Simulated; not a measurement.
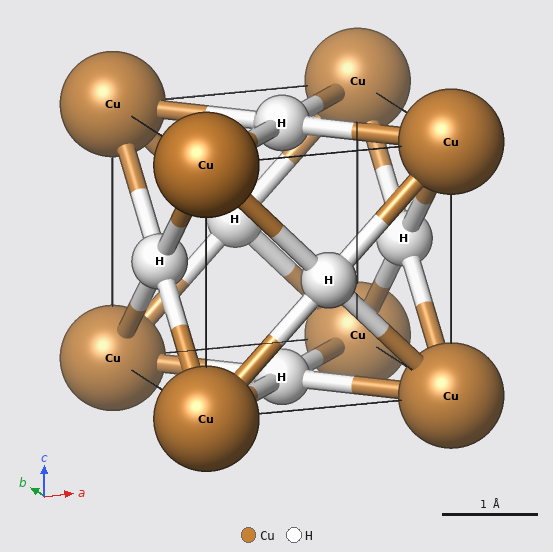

The crystal in a ball-and-stick representation, seen slightly off an axis. Thin lines show the conventional unit cell, with boundary atoms drawn in all their periodic places. Cell: a = 2.77 Å, b = 2.77 Å, c = 2.77 Å, α = 90.00°, β = 90.00°, γ = 90.00°.

Its origin is a structure type filled with these elements by a generator (whether the compound takes this form wasn't checked). Earlier steps of the study may have refined or changed the cell and positions. A calculation with the program used it as input.

Question: What structure is drawn here?

Answer: The structure is one of CuH₃. Symmetry: Pm-3m (No. 221), primitive cubic lattice. Among the common structure types it is Cu₃Au (L1₂) type. In the cell are 1 Cu, 3 H, which makes 1 formula unit. The coordination shell of Cu holds twelve H in a cuboctahedral arrangement at about 2.0 Å. The coordination shell of H holds four Cu in a square planar arrangement at about 2.0 Å. Some metal-metal contacts may not be counted. The bonds build a three-dimensional framework.

Theory: DFT PBE, scalar-relativistic, plane waves, PAW. Numerical settings: a cutoff energy of 420 eV, Brillouin-zone sampling on a 16×16×16 mesh, Gaussian smearing of 0.1 eV, no spin polarisation.

Question: Is the electronic structure metallic or gapped?

Answer: No gap: in this calculation bands cross the Fermi level.

Question: What are the atomic charges by Bader's partition?

Answer: Cu +0.38 e; H -0.13 e.

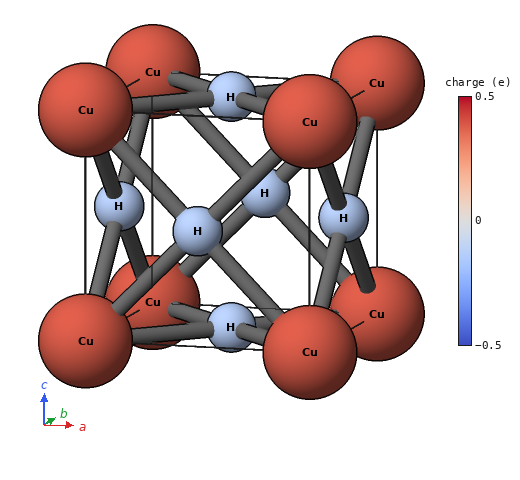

The atoms coloured by those charges. The run's cell of 4 atoms is drawn.

Question: Is the structure relaxed at this level of theory?

Answer: Yes. All forces vanish to within 0.01 eV/Å. The pressure is 0.0 GPa, close to zero.

The PBE single point behind this (4 atoms in its input) took 35 s of wall time on one thread of Arm Neoverse V1, with a peak memory of 0.34 GiB. Launch command: `dft run input.yaml --threads 1 --pin off --max-ram 2048MiB --backend cpu --events-out ev --progress --plain --runs-dir out`. The host was shared, and the program was a development build.
